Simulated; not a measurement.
## Geometry relaxation of PtTe₂ (part 2 of 2)

Continued. System: PtTe₂ (3 atoms in the cell). Method: DFT, PBE-D3(BJ), plane waves, PAW, no spin polarisation; cutoff 420 eV, 6×6×4 k-mesh, Fermi–Dirac smearing of 0.02 eV. The structure was built on a prototype by a generator.

Geometry of the input (Å; fractional positions):
```
4.1385  0.0000  0.0000
-2.0693  3.5841  0.0000
0.0000  0.0000  6.3963
Pt 0.0000  0.0000  0.0000
Te 0.3333  0.6667  0.2629
Te 0.6667  0.3333  0.7371
```

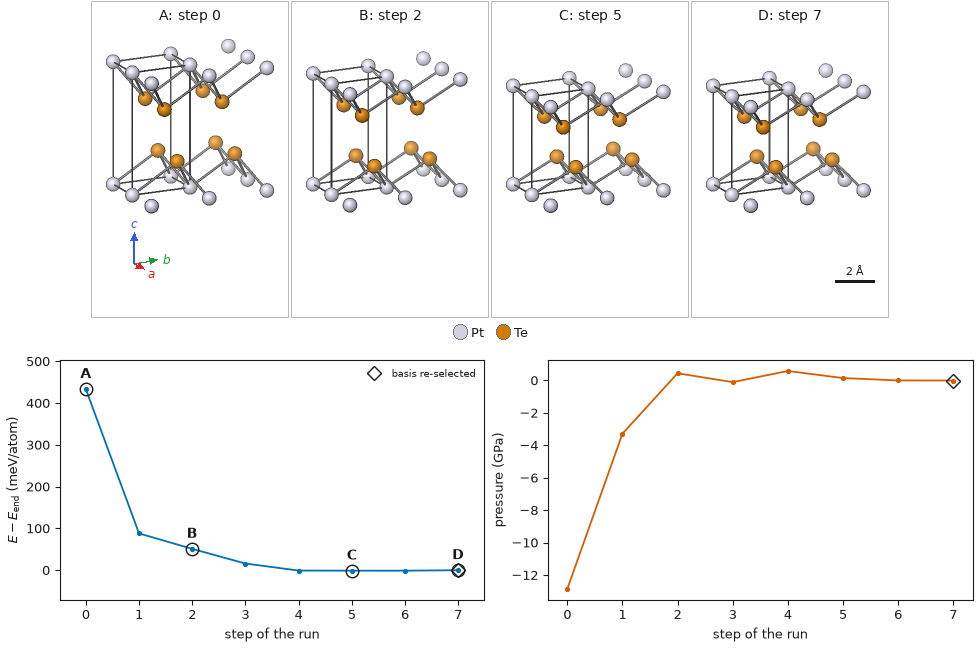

*Frames of the relaxation (ball-and-stick view of the cell of the calculation, repeated 2 × 2 × 1, seen slightly off an axis) above the curves, on which the letters mark them (the first geometry is step 0 here and step 1 in the log).*

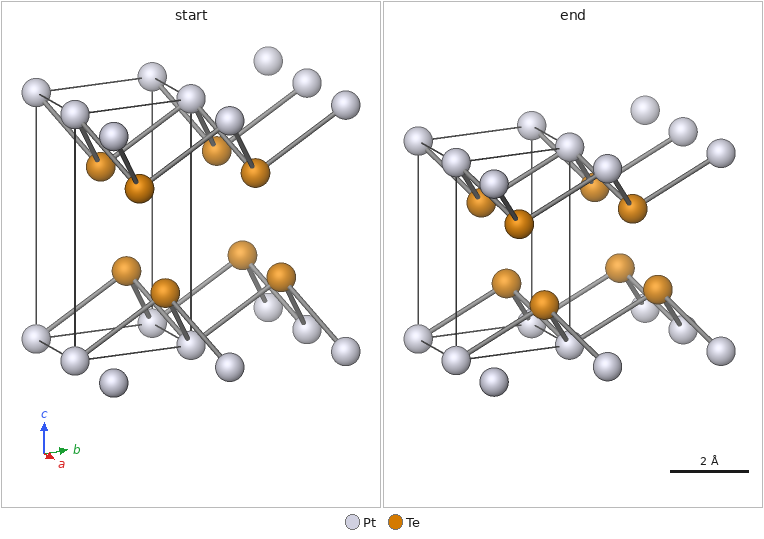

*Before (left) and after (right) the relaxation, at one scale (ball-and-stick view of the cell of the calculation, repeated 2 × 2 × 1, seen slightly off an axis).*

The largest moves relative to the cell, 0.010 Å, are those of Te2 and Te3. Pt stays in place. The volume changes by −23.2 %, with a = b 4.139 → 4.048 Å (−2.2 %), c 6.396 → 5.137 Å (−19.7 %). Distances before and after: Pt1–Te2 2.922 → 2.704 Å. Among the angles that change: Pt1–Te3–Pt1 90.2° → 96.9°, Te2–Pt1–Te2 90.2° → 96.9°, Te2–Pt1–Te3 89.8° → 83.1°. The space group stays P-3m1 (No. 164). After 6 geometry steps the energy has fallen by 434 meV per atom. The largest force component goes from 2 to 0.0019 eV/Å. The pressure goes from −12.85 to −0.01 GPa. A last SCF at the same geometry on a re-selected plane-wave basis shifts the energy by +1.1 meV per atom. (Atoms are counted from 1 in the order of the input.)

```
basis re-selected at this cell: Δ(F+E_penalty+E_count) = +3.322e-3 eV, ΔP = -0.005 GPa vs the last step (what re-selecting the basis moved, of the pressure what is left beyond the Pulay correction that the steps carried, after the strain that the cell walked since its last selection, with what the two solves' SCF thresholds leave and, on support functions, any second-order correction that the steps lacked; it is no measure of the basis error at this ecutwfc). The dense FFT grid was sized anew with the basis: this SCF ran on 30×30×36 points, the steps before it on 30×30×45, so part of this shift can come from that change (see relax.cell in the input reference). This SCF's stress stands 1.55e-2 GPa from its target on what of the cell is left free (relax.cell.stress_tol is 5.00e-2 GPa) and its largest allowed force component is 1.86e-3 eV/Å (relax.f_tol is 5.00e-3 eV/Å): within both
SCF converged after 6 iterations
Free energy (F): -26485.735926 eV
Harris-Foulkes:  -26485.735926 eV  (|F-HF|=3.64e-12)
Internal energy: -26485.735063 eV  (E = F + TS)
E sigma→0 (E₀):  -26485.735495 eV
Entropy (-TS):   -0.000863 eV (-0.288 meV/atom)
Fermi energy:    13.896914 eV
--- Per-component energies (eV) ---
  E_band       = -691.769909
  E_kinetic    = 1001.508942
  E_local      = -4389.451066  (includes V_loc(G=0)·N_el)
  E_nonlocal   = -421.426250
  E_hartree    = 2340.200223
  E_xc         = -511.945357
  E_vxc        = -513.315553  (∫ρ·V_xc dr)
  E_paw        = -18779.282008  (= ΣΔE_a)
  E_vpaw       = -1049.486308  (= ΣTr[D̂ρ^β])
  E_aug_tail   = -0.000145  (compensation charges beyond the density's cutoff)
  E_ewald      = -5723.652687
  E_disp       = -1.686715  (pairwise vdW)
  E_smearing   = -0.000863  (= −TS)
  E_closure    = -0.000000  (closes the sum)
  Σ components = -26485.735926   (vs F -26485.735926, Δ=0.00e0)
--- Forces (eV/Å), atoms counted from 1 ---
  atom   1  Pt     0.00000000    -0.00000000     0.00000000
  atom   2  Te     0.00000000    -0.00000000     0.00186003
  atom   3  Te     0.00000000     0.00000000    -0.00186003
  max |Σ_I F_I| component: 6.51e-19 eV/Å
--- Stress (GPa, compression-positive) ---
       -0.002759       0.000000      -0.000000
        0.000000      -0.002759      -0.000000
        0.000000      -0.000000      -0.015487
  P = ⅓ Tr σ = -0.0070 GPa (-0.070 kbar)
--- Band table (eV; the first three rows and the last of 24) ---
  k-point 0: bands = ["-85.1967", "-39.4558", "-39.4558", "-39.3731", "-23.6831", "-23.6831", "-23.6709", "-23.6647", "-23.6614", "-23.6614", "-23.6609", "-23.6609", "-23.6544", "-23.6544", "-0.1571", "3.3709", "7.1537", "8.2397", "8.2397", "10.1839", "10.1839", "11.2288", "13.4153", "13.4153", "14.7314", "14.7314", "15.4713", "16.5381", "18.1086", "19.8827"]
  k-point 1: bands = ["-85.1967", "-39.4559", "-39.4559", "-39.3731", "-23.6807", "-23.6807", "-23.6706", "-23.6657", "-23.6657", "-23.6649", "-23.6586", "-23.6586", "-23.6548", "-23.6548", "0.1534", "2.4646", "8.2787", "8.2948", "8.2948", "10.1615", "10.1615", "11.3120", "12.9389", "12.9389", "14.0606", "15.4345", "15.4345", "17.0854", "19.0523", "19.4923"]
  k-point 2: bands = ["-85.1967", "-39.4559", "-39.4559", "-39.3731", "-23.6773", "-23.6773", "-23.6703", "-23.6693", "-23.6693", "-23.6651", "-23.6586", "-23.6586", "-23.6546", "-23.6546", "0.8581", "1.3379", "8.3524", "8.3524", "9.4729", "10.1433", "10.1433", "11.6259", "12.5008", "12.6050", "12.6050", "16.1263", "16.1263", "18.1145", "18.9264", "18.9264"]
  k-point 23: bands = ["-85.1967", "-39.4580", "-39.4580", "-39.3729", "-23.6756", "-23.6753", "-23.6753", "-23.6641", "-23.6598", "-23.6598", "-23.6593", "-23.6593", "-23.6590", "-23.6589", "2.1936", "2.1936", "7.8208", "7.8208", "8.0872", "9.6396", "9.9244", "9.9244", "10.4535", "11.2121", "11.2121", "16.5062", "16.5062", "19.7545", "20.7323", "20.7323"]
--- Relaxed structure (7 steps of the walk, 7 accepted, 1 SCFs on fresh bases) ---
  F+E_penalty+E_count = -26485.73592630 eV   max|allowed force component| = 1.860e-3 eV/Å   (the final SCF, on the basis selected at the relaxed cell)
  cell:  # Å, volume = 72.9075 Å³
    - [4.048227044797534, 0.0, -6.990312294745264e-34]
    - [-2.024113522398767, 3.505867461081869, 3.174616694300773e-33]
    - [-1.080382752298364e-33, 5.0417861773923646e-33, 5.137024418673348]
  atoms:
    - { symbol: Pt, position: [3.7610641604105036e-34, 1.3172697830381174e-34, -8.236092143148846e-84] }
    - { symbol: Te, position: [0.33333333333333337, 0.6666666666666667, 0.26480359507385975] }
    - { symbol: Te, position: [0.6666666666666667, 0.33333333333333337, 0.7351964049261401] }
```

File v_z.tsv
```
# z_ang	v_es[eV]	v_tot[eV]
# format = dft-planar-average/11
# xc	pbe
# density_cutoff_ev	1680
# datasets	Pt=:simpson_from_first_knot:soft	Te=:simpson_from_first_knot:soft
# lattice	4.048227045	0.000000000	-0.000000000
# lattice	-2.024113522	3.505867461	0.000000000
# lattice	-0.000000000	0.000000000	5.137024419
# sites	3
# site	78	0.000000000	0.000000000	0.000000000
# site	52	-0.000000000	2.337244974	1.360302534
# site	52	2.024113522	1.168622487	3.776721885
0.000000	2.376838e0	-1.050050e1
0.142695	2.613933e0	-1.019970e1
0.285390	3.198378e0	-9.431378e0
0.428085	3.919708e0	-8.438319e0
0.570780	4.981286e0	-7.068817e0
0.713476	6.644794e0	-5.156541e0
0.856171	8.740039e0	-2.908219e0
0.998866	1.083575e1	-6.949097e-1
1.141561	1.262482e1	1.225531e0
1.284256	1.381131e1	2.596115e0
1.426951	1.407835e1	3.120129e0
1.569646	1.348119e1	2.866311e0
1.712341	1.248225e1	2.304759e0
1.855037	1.168591e1	2.019573e0
1.997732	1.153734e1	2.395344e0
2.140427	1.216372e1	3.463105e0
2.283122	1.328875e1	4.905346e0
2.425817	1.427120e1	6.080551e0
2.568512	1.461449e1	6.486211e0
2.711207	1.427120e1	6.080551e0
2.853902	1.328875e1	4.905346e0
2.996598	1.216372e1	3.463105e0
3.139293	1.153734e1	2.395344e0
3.281988	1.168591e1	2.019573e0
3.424683	1.248225e1	2.304759e0
3.567378	1.348119e1	2.866311e0
3.710073	1.407835e1	3.120129e0
3.852768	1.381131e1	2.596115e0
3.995463	1.262482e1	1.225531e0
4.138159	1.083575e1	-6.949097e-1
4.280854	8.740039e0	-2.908219e0
4.423549	6.644794e0	-5.156541e0
4.566244	4.981286e0	-7.068817e0
4.708939	3.919708e0	-8.438319e0
4.851634	3.198378e0	-9.431378e0
4.994329	2.613933e0	-1.019970e1
```

Trajectory as extended XYZ (Å, eV, eV/Å), 8 frames, from step=1 to step=8
```
3
Lattice="4.1385 0.0000 0.0000 -2.0693 3.5841 0.0000 0.0000 0.0000 6.3963" Properties=species:S:1:pos:R:3:forces:R:3 step=1 energy=-26484.43597 pressure_GPa=-12.85
Pt    0.0000    0.0000    0.0000    0.0000   0.0000   0.0000
Te    0.0000    2.3894    1.6816    0.0000   0.0000  -1.9883
Te    2.0693    1.1947    4.7146    0.0000   0.0000   1.9883
3
Lattice="4.0187 0.0000 0.0000 -2.0093 3.4803 0.0000 0.0000 0.0000 6.0902" Properties=species:S:1:pos:R:3:forces:R:3 step=2 energy=-26485.47184 pressure_GPa=-3.28
Pt    0.0000    0.0000    0.0000    0.0000   0.0000   0.0000
Te    0.0000    2.3202    1.4243    0.0000   0.0000  -0.2050
Te    2.0093    1.1601    4.6659    0.0000   0.0000   0.2050
3
Lattice="3.9614 0.0000 0.0000 -1.9807 3.4306 0.0000 0.0000 0.0000 5.7813" Properties=species:S:1:pos:R:3:forces:R:3 step=3 energy=-26485.58271 pressure_GPa=0.44
Pt    0.0000    0.0000    0.0000    0.0000   0.0000   0.0000
Te    0.0000    2.2871    1.4097    0.0000   0.0000   0.2565
Te    1.9807    1.1435    4.3715    0.0000   0.0000  -0.2565
3
Lattice="3.9921 0.0000 0.0000 -1.9961 3.4573 0.0000 0.0000 0.0000 5.4626" Properties=species:S:1:pos:R:3:forces:R:3 step=4 energy=-26485.68798 pressure_GPa=-0.11
Pt    0.0000    0.0000    0.0000    0.0000   0.0000   0.0000
Te    0.0000    2.3049    1.4021    0.0000   0.0000   0.0770
Te    1.9961    1.1524    4.0605    0.0000   0.0000  -0.0770
3
Lattice="4.0350 0.0000 0.0000 -2.0175 3.4945 0.0000 0.0000 0.0000 5.1472" Properties=species:S:1:pos:R:3:forces:R:3 step=5 energy=-26485.73837 pressure_GPa=0.58
Pt    0.0000    0.0000    0.0000    0.0000   0.0000   0.0000
Te    0.0000    2.3296    1.3633    0.0000   0.0000   0.0340
Te    2.0175    1.1648    3.7839    0.0000   0.0000  -0.0340
3
Lattice="4.0446 0.0000 0.0000 -2.0223 3.5027 0.0000 0.0000 0.0000 5.1388" Properties=species:S:1:pos:R:3:forces:R:3 step=6 energy=-26485.73921 pressure_GPa=0.15
Pt    0.0000    0.0000    0.0000    0.0000   0.0000   0.0000
Te    0.0000    2.3351    1.3617    0.0000   0.0000   0.0025
Te    2.0223    1.1676    3.7771    0.0000   0.0000  -0.0025
3
Lattice="4.0482 0.0000 0.0000 -2.0241 3.5059 0.0000 0.0000 0.0000 5.1370" Properties=species:S:1:pos:R:3:forces:R:3 step=7 energy=-26485.73925 pressure_GPa=-0.00
Pt    0.0000    0.0000    0.0000    0.0000   0.0000   0.0000
Te    0.0000    2.3372    1.3603    0.0000   0.0000   0.0018
Te    2.0241    1.1686    3.7767    0.0000   0.0000  -0.0018
3
Lattice="4.0482 0.0000 0.0000 -2.0241 3.5059 0.0000 0.0000 0.0000 5.1370" Properties=species:S:1:pos:R:3:forces:R:3 step=8 energy=-26485.73593 pressure_GPa=-0.01
Pt    0.0000    0.0000    0.0000    0.0000   0.0000   0.0000
Te    0.0000    2.3372    1.3603    0.0000   0.0000   0.0019
Te    2.0241    1.1686    3.7767    0.0000   0.0000  -0.0019
```

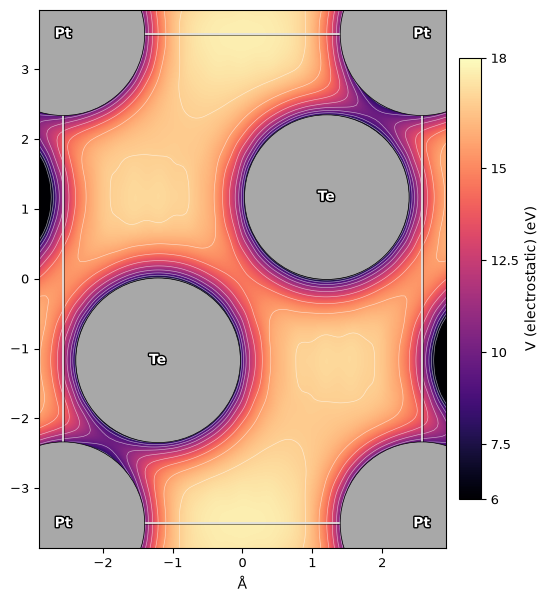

*Electrostatic potential energy of an electron on the (110) plane of the conventional cell. Grey discs, where drawn, cover atomic cores.*

Outside the cores the potential energy rises away from the atoms and is highest about 2.5 Å from the nearest atoms; outside the discs it spans about 11 eV, and its zero is arbitrary. The plotted fields are those of the smooth pseudo-waves, so they aren't physical inside the PAW spheres.

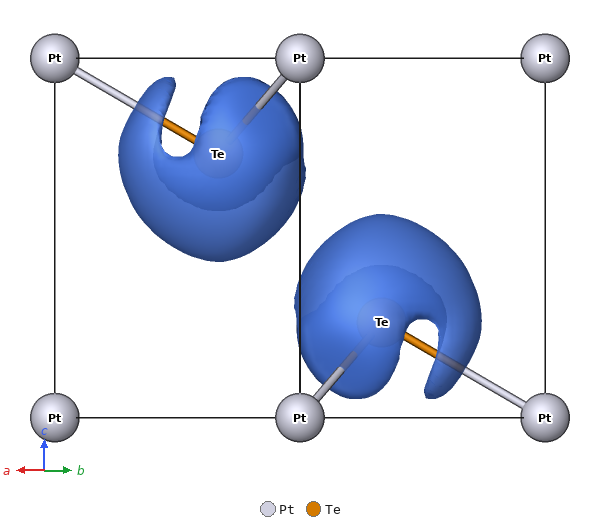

*Isosurface of the electron localisation function at 0.5 (blue), seen along [110]. Only the valence region is drawn (cores and ρ < 0.01 e/Å³ removed). Sticks mark near contacts. The outline is the cell set on symmetry axes.*

Profiles from the grid: Te–Pt (2.70 Å): the ELF is about 0.50 at the midpoint.

Summary

```csv
quantity,value
outcome,converged
space group (tolerance 0.01 Å),P-3m1 (164)
electrons treated,50
free energy,−26485.7359 eV
Fermi energy,13.897 eV
band gap,none (metallic)
pressure,−0.01 GPa
final volume,72.91 Å³
largest force (length of the vector) at the end,0.002 eV/Å
final cell,"a = 4.048 Å, b = 4.048 Å, c = 5.137 Å, α = 90.00°, β = 90.00°, γ = 120.00°"
hardware,"2 threads of Arm Neoverse V1, 24 GiB of memory available, shared host"
wall time,16 s (CPU time 30 s)
peak memory,0.36 GiB
```

Spin–orbit coupling is left out, which matters for Pt.
